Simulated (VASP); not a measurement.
# Run report: Si, band-structure calculation (part 2 of 2)

Continued. System: Si (Fd-3m, 2 atoms in the cell). Method: DFT, r2SCAN, plane waves, PAW (VASP 6.6.1); cutoff 520 eV, 8×8×8 k-mesh, Gaussian smearing of 0.01 eV. The structure was built on a prototype by a generator. The geometry comes from this level: r2SCAN (a point of a series of strains). It belongs to a series of runs on one base structure; here: hydrostatic strain +0.5%.

Geometry of the input (Å; fractional positions):
```
0.0000  2.7357  2.7357
2.7357  0.0000  2.7357
2.7357  2.7357  0.0000
Si 0.0000  0.0000  0.0000
Si 0.2500  0.2500  0.2500
```

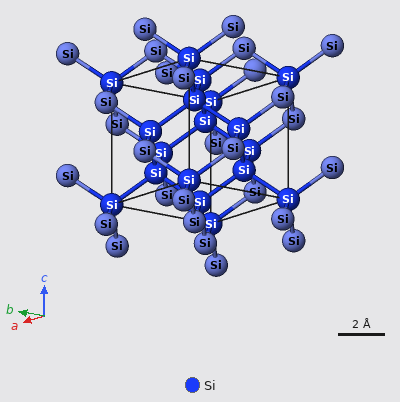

*The structure as given in the input (ball-and-stick view of the cell 4 times as large as that of the calculation, set on its symmetry axes, seen at an oblique angle; neighbours outside the cell are drawn fainter).*

Parts of OUTCAR, continued
```
 k-point    11 :      -0.2500    0.1250    0.0000
  band No.  band energies     occupation
      1      -5.5654      2.00000
      2       0.7573      2.00000
      3       3.1542      2.00000
      4       4.7023      2.00000
      5       8.4926      0.00000
      6       9.4365      0.00000
      7       9.6540      0.00000
      8      12.2268      0.00000
      9      12.3912      0.00000
     10      15.9771      0.00000
     11      16.1267      0.00000

 k-point    12 :      -0.1250    0.1250    0.0000
  band No.  band energies     occupation
      1      -6.2974      2.00000
      2       2.7612      2.00000
      3       3.8559      2.00000
      4       5.2021      2.00000
      5       8.8010      0.00000
      6       8.8479      0.00000
      7       9.1279      0.00000
      8      11.4364      0.00000
      9      12.2542      0.00000
     10      13.9954      0.00000
     11      15.9145      0.00000

 k-point    13 :       0.2500    0.2500    0.0000
  band No.  band energies     occupation
      1      -5.7377      2.00000
      2       1.8936      2.00000
      3       3.5620      2.00000
      4       3.5620      2.00000
      5       6.8643      0.00000
      6       8.9676      0.00000
      7      11.5937      0.00000
      8      11.5937      0.00000
      9      14.0612      0.00000
     10      14.8929      0.00000
     11      17.6104      0.00000

 k-point    14 :       0.3750    0.2500    0.0000
  band No.  band energies     occupation
      1      -5.0048      2.00000
      2       0.4152      2.00000
      3       2.7801      2.00000
      4       3.2302      2.00000
      5       7.0979      0.00000
      6       8.7142      0.00000
      7      11.8714      0.00000
      8      12.1395      0.00000
      9      15.9997      0.00000
     10      16.2556      0.00000
     11      17.8316      0.00000

 k-point    15 :       0.5000    0.2500    0.0000
  band No.  band energies     occupation
      1      -4.0529      2.00000
      2      -1.0725      2.00000
      3       1.9061      2.00000
      4       3.2305      2.00000
      5       7.2907      0.00000
      6      10.2994      0.00000
      7      11.6234      0.00000
      8      11.7848      0.00000
      9      16.2990      0.00000
     10      16.6114      0.00000
     11      18.2902      0.00000

 k-point    16 :      -0.3750    0.2500    0.0000
  band No.  band energies     occupation
      1      -3.8460      2.00000
      2      -1.3361      2.00000
      3       1.4397      2.00000
      4       3.5574      2.00000
      5       7.6228      0.00000
      6      11.3270      0.00000
      7      11.3464      0.00000
      8      12.8961      0.00000
      9      13.9507      0.00000
     10      14.0074      0.00000
     11      18.7705      0.00000

 k-point    17 :      -0.2500    0.2500    0.0000
  band No.  band energies     occupation
      1      -4.7476      2.00000
      2      -0.1411      2.00000
      3       1.6888      2.00000
      4       4.1324      2.00000
      5       8.2310      0.00000
      6      10.5932      0.00000
      7      10.9942      0.00000
      8      12.0708      0.00000
      9      12.3668      0.00000
     10      15.6921      0.00000
     11      18.7797      0.00000

 k-point    18 :       0.3750    0.3750    0.0000
  band No.  band energies     occupation
      1      -4.3812      2.00000
      2      -0.4229      2.00000
      3       2.8174      2.00000
      4       2.8174      2.00000
      5       6.3609      0.00000
      6       7.3353      0.00000
      7      13.9970      0.00000
      8      13.9970      0.00000
      9      16.4670      0.00000
     10      16.8227      0.00000
     11      19.2209      0.00000

 k-point    19 :       0.5000    0.3750    0.0000
  band No.  band energies     occupation
      1      -3.4550      2.00000
      2      -1.5500      2.00000
      3       1.9955      2.00000
      4       2.7373      2.00000
      5       6.6580      0.00000
      6       7.7466      0.00000
      7      14.2371      0.00000
      8      14.3407      0.00000
      9      16.8607      0.00000
     10      16.8925      0.00000
     11      18.4405      0.00000

 k-point    20 :      -0.3750    0.3750    0.0000
  band No.  band energies     occupation
      1      -3.0101      2.00000
      2      -1.9572      2.00000
      3       1.1284      2.00000
      4       3.0025      2.00000
      5       6.9763      0.00000
      6       9.9648      0.00000
      7      13.4029      0.00000
      8      13.9865      0.00000
      9      14.2341      0.00000
     10      14.4958      0.00000
     11      20.9782      0.00000

 k-point    21 :       0.5000    0.5000    0.0000
  band No.  band energies     occupation
      1      -2.5708      2.00000
      2      -2.5708      2.00000
      3       2.5619      2.00000
      4       2.5619      2.00000
      5       6.4746      0.00000
      6       6.4746      0.00000
      7      16.1901      0.00000
      8      16.1901      0.00000
      9      17.0575      0.00000
     10      17.0575      0.00000
     11      18.6551      0.00000

 k-point    22 :       0.3750    0.2500    0.1250
  band No.  band energies     occupation
      1      -5.4830      2.00000
      2       1.0933      2.00000
      3       2.7444      2.00000
      4       4.0415      2.00000
      5       8.1967      0.00000
      6       9.7156      0.00000
      7      10.0358      0.00000
      8      11.3386      0.00000
      9      13.7537      0.00000
     10      16.3072      0.00000
     11      17.2510      0.00000

 k-point    23 :       0.5000    0.2500    0.1250
  band No.  band energies     occupation
      1      -4.5684      2.00000
      2      -0.5091      2.00000
      3       2.1221      2.00000
      4       3.5287      2.00000
      5       8.6592      0.00000
      6       9.3568      0.00000
      7      10.8875      0.00000
      8      11.8054      0.00000
      9      15.0365      0.00000
     10      15.7952      0.00000
     11      18.1691      0.00000

 k-point    24 :      -0.3750    0.2500    0.1250
  band No.  band energies     occupation
      1      -3.9017      2.00000
      2      -1.4775      2.00000
      3       1.9888      2.00000
      4       3.2929      2.00000
      5       8.8551      0.00000
      6       8.9334      0.00000
      7      11.7818      0.00000
      8      13.0611      0.00000
      9      13.3525      0.00000
     10      16.6842      0.00000
     11      17.8269      0.00000

 k-point    25 :       0.5000    0.3750    0.1250
  band No.  band energies     occupation
      1      -4.1781      2.00000
      2      -0.6520      2.00000
      3       2.0747      2.00000
      4       2.6831      2.00000
      5       7.7038      0.00000
      6       8.4564      0.00000
      7      11.6276      0.00000
      8      13.9437      0.00000
      9      16.2293      0.00000
     10      16.2933      0.00000
     11      19.0635      0.00000

 k-point    26 :      -0.3750    0.3750    0.1250
  band No.  band energies     occupation
      1      -3.2795      2.00000
      2      -1.6537      2.00000
      3       1.3722      2.00000
      4       2.4814      2.00000
      5       8.1718      0.00000
      6      10.1238      0.00000
      7      11.1397      0.00000
      8      13.3930      0.00000
      9      14.3817      0.00000
     10      17.1904      0.00000
     11      18.3718      0.00000

 k-point    27 :      -0.2500    0.3750    0.1250
  band No.  band energies     occupation
      1      -3.6419      2.00000
      2      -1.2766      2.00000
      3       1.2045      2.00000
      4       2.8652      2.00000
      5       8.6624      0.00000
      6      10.3775      0.00000
      7      11.0928      0.00000
      8      12.9676      0.00000
      9      13.8255      0.00000
     10      15.2738      0.00000
     11      20.3089      0.00000

 k-point    28 :      -0.3750    0.5000    0.1250
  band No.  band energies     occupation
      1      -2.4936      2.00000
      2      -2.4936      2.00000
      3       2.0149      2.00000
      4       2.0149      2.00000
      5       7.7459      0.00000
      6       7.7459      0.00000
      7      13.8128      0.00000
      8      13.8128      0.00000
      9      16.6560      0.00000
     10      16.6560      0.00000
     11      19.0429      0.00000

 k-point    29 :      -0.2500    0.5000    0.2500
  band No.  band energies     occupation
      1      -2.4091      2.00000
      2      -2.4091      2.00000
      3       1.5839      2.00000
      4       1.5839      2.00000
      5      10.1119      0.00000
      6      10.1119      0.00000
      7      10.8593      0.00000
      8      10.8593      0.00000
      9      16.6582      0.00000
     10      16.6582      0.00000
     11      19.2183      0.00000

  Total       -0.4167059     -0.4167059     -0.4167059      0.0000000      0.0000000      0.0000000
  in kB      -16.3038713    -16.3038713    -16.3038713      0.0000000      0.0000000      0.0000000
  external PRESSURE =     -16.3038713 kB  Pullay stress =       0.0000000 kB

 POSITION                                       TOTAL-FORCE (eV/Angst)
 -----------------------------------------------------------------------------------
      0.00000      0.00000      0.00000         0.000000      0.000000      0.000000
      1.36786      1.36786      1.36786        -0.000000     -0.000000     -0.000000
 -----------------------------------------------------------------------------------
    total drift:                               -0.000000     -0.000000     -0.000000

  FREE ENERGIE OF THE ION-ELECTRON SYSTEM (eV)
  ---------------------------------------------------
  free  energy   TOTEN  =       -17.5435708140 eV

  energy  without entropy=      -17.5435708140  energy(sigma->0) =      -17.54357081
```

Key numbers

- outcome: converged
- space group (tolerance 0.01 Å): Fd-3m (227)
- electrons treated: 8
- free energy: −17.5436 eV
- Fermi energy: 5.556 eV
- band gap: 0.81 eV
- pressure: −1.63 GPa
- largest force (length of the vector): under 0.001 eV/Å
- hardware: 1 CPU thread, shared host
- wall time: 51 s
- peak memory: 0.16 GiB

Hardware used: one MPI rank of Intel Xeon Platinum 8488C. The machine was shared with other jobs.
